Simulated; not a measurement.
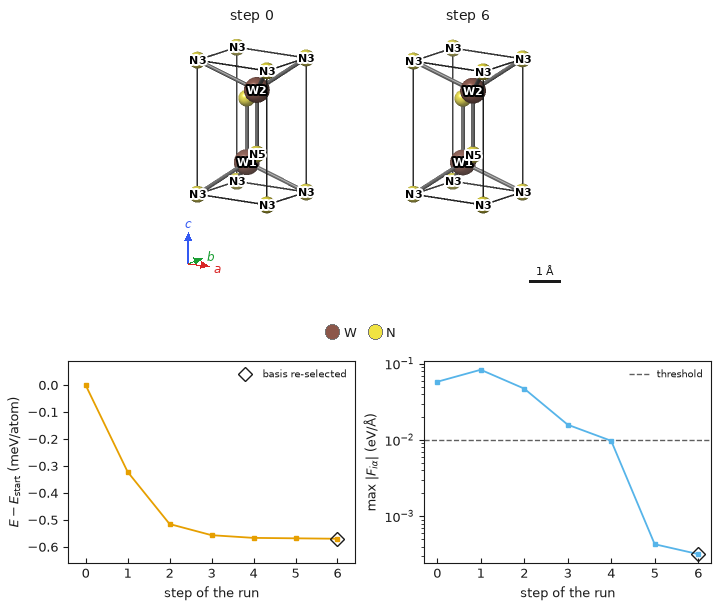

First and last geometry of a relaxation of solid W2N3 (built on the A-type sesquioxide_164 type), with the history of the run. A ball-and-stick model of the cell of the calculation, seen slightly off an axis.

Case: A-type sesquioxide type (P-3m1, No. 164).

Level of theory: DFT r2SCAN, scalar-relativistic, plane waves, PAW.

Input
```yaml
crystal:
  lattice:
    - [3.5716764526, 0.0, 0.0]
    - [-1.7858382263, 3.0931625421, 0.0]
    - [0.0, 0.0, 4.3834566468]
  atoms:
    - { symbol: W, position: [0.3333333333, 0.6666666667, 0.2015185887] }
    - { symbol: W, position: [0.6666666667, 0.3333333333, 0.7984814113] }
    - { symbol: "N", position: [0.0, 0.0, 0.0] }
    - { symbol: "N", position: [0.3333333333, 0.6666666667, 0.6789950911] }
    - { symbol: "N", position: [0.6666666667, 0.3333333333, 0.3210049089] }
basis:
  ecutwfc: 500
kpoints:
  mp_grid: { grid: [12, 12, 8] }
hamiltonian:
  xc: r2scan
scf:
  occupations: { method: gaussian, width: 0.1 }
output:
  forces: true
  stress: true
  eigenvalues: true
relax:
  adjacent_minimum: "off"
  f_tol: 0.01
  max_steps: 80
  cell: { stress_tol: 0.05 }
```

Launched with:
```bash
dft run input.yaml --threads 1 --pin off --max-ram 3072MiB --backend cpu --events-out ev --progress --plain --runs-dir out
```

**What do the curves and the structures tell?**

It converged. Over 5 accepted moves (6 points after the start) the energy falls by 0.6 meV per atom. The largest force component goes from 0.058 to 0.00032 eV/Å. Pressure: 0.01 GPa at the start and 0.00 GPa at the end. The SCF was repeated once at an unchanged geometry on a basis and grid sized afresh for the cell, which shifted the energy by less than 0.05 meV per atom at most. The largest moves relative to the cell, 0.012 Å, are those of N4 and N5. N4 goes along +c. Largest moves by element: N 0.012 Å, W 0.002 Å. The drawn cell changes at constant volume: a = b 3.572 → 3.584 Å (+0.4 %), c 4.383 → 4.353 Å (−0.7 %). Near-neighbour distances that change, for instance: W1–N4 2.290 → 2.260 Å, W1–W2 2.715 → 2.710 Å. The space group stays P-3m1 (No. 164). Cost: 2.2 min on 1 thread of Arm Neoverse V2 (shared host), peak memory 0.55 GiB.

| step | E − E(0), meV/atom | largest force component, eV/Å | pressure, GPa | volume, Å³/atom | note |
| --- | --- | --- | --- | --- | --- |
| 0 | 0.00 | 0.0580 | 0.01 | 9.685 |  |
| 1 | -0.32 | 0.0833 | -0.19 | 9.688 |  |
| 2 | -0.51 | 0.0472 | 0.05 | 9.682 |  |
| 3 | -0.56 | 0.0159 | -0.21 | 9.690 |  |
| 4 | -0.57 | 0.0098 | 0.24 | 9.680 |  |
| 5 | -0.57 | 0.0004 | 0.00 | 9.686 |  |
| 6 | -0.57 | 0.0003 | 0.00 | 9.686 | same geometry, new basis |
